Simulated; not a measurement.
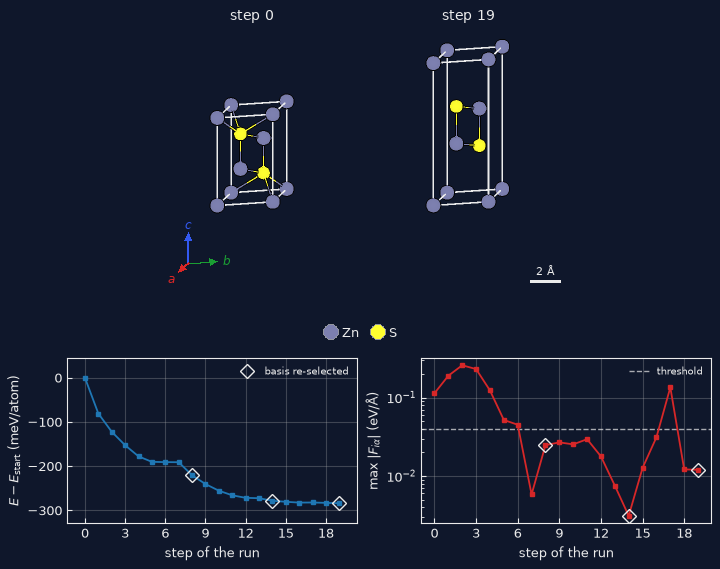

First and last geometry of a relaxation of crystalline Zn3S2 (built on the A-type sesquioxide_164 type) (coarse preliminary run), with the history of the run. The picture is a ball-and-stick view of the cell of the calculation, seen slightly off an axis.

Case: anti-A-type sesquioxide type (P-3m1, No. 164).

Level of theory: DFT PBE, scalar-relativistic, plane waves, PAW.

The input:
```yaml
crystal:
  lattice:
    - [3.94043572, 0.0, 0.0]
    - [-1.97021786, 3.4125174355, 0.0]
    - [0.0, 0.0, 6.1306779095]
  atoms:
    - { symbol: Zn, position: [0.0, 0.0, 0.0] }
    - { symbol: Zn, position: [0.3333333333, 0.6666666667, 0.645] }
    - { symbol: Zn, position: [0.6666666667, 0.3333333333, 0.355] }
    - { symbol: S, position: [0.3333333333, 0.6666666667, 0.245] }
    - { symbol: S, position: [0.6666666667, 0.3333333333, 0.755] }
basis:
  ecutwfc: 420
kpoints:
  mp_grid: { grid: [6, 6, 4] }
hamiltonian:
  xc: pbe
scf:
  occupations: { method: gaussian, width: 0.1 }
  lower_state_search: "off"
output:
  forces: true
  stress: true
  eigenvalues: true
relax:
  adjacent_minimum: "off"
  f_tol: 0.04
  max_steps: 70
  cell: { stress_tol: 0.4 }
```

### Read the history and describe the run.

It converged. The energy falls by 284 meV per atom in 16 accepted moves (19 points after the start). Largest force component: 0.11 eV/Å at the start, 0.012 eV/Å at the end. Pressure: 11.11 GPa at the start and 0.04 GPa at the end. The SCF was repeated 3 times at an unchanged geometry on a basis and grid sized afresh for the cell, which shifted the energy by 29.4 meV per atom at most. The largest moves relative to the cell, 0.97 Å, are those of S4 and S5. S5 goes along −c. Largest moves by element: S 0.97 Å, Zn 0.41 Å. The drawn cell changes as follows: a = b 3.940 → 3.909 Å (−0.8 %), c 6.131 → 9.964 Å (+62.5 %); the volume changes by +60.0 %. Near-neighbour distances that change, for instance: Zn1–S4 2.726 → 4.094 Å, Zn2–S4 2.452 → 2.602 Å, Zn2–S5 2.373 → 2.319 Å. Near contacts open: Zn1–S4 (2.73 → 4.09 Å), Zn1–S5 (2.73 → 4.09 Å). Among the angles between lasting bonds that change: Zn2–S4–Zn3 73.5° → 76.8°, S4–Zn3–S5 106.5° → 103.2°, Zn3–S4–Zn3 112.3° → 114.9°. The space group stays P-3m1 (No. 164).

The PBE cell relaxation behind this (5 atoms in its input) took 1.8 min on one thread (processor not recorded). The program was a development build.
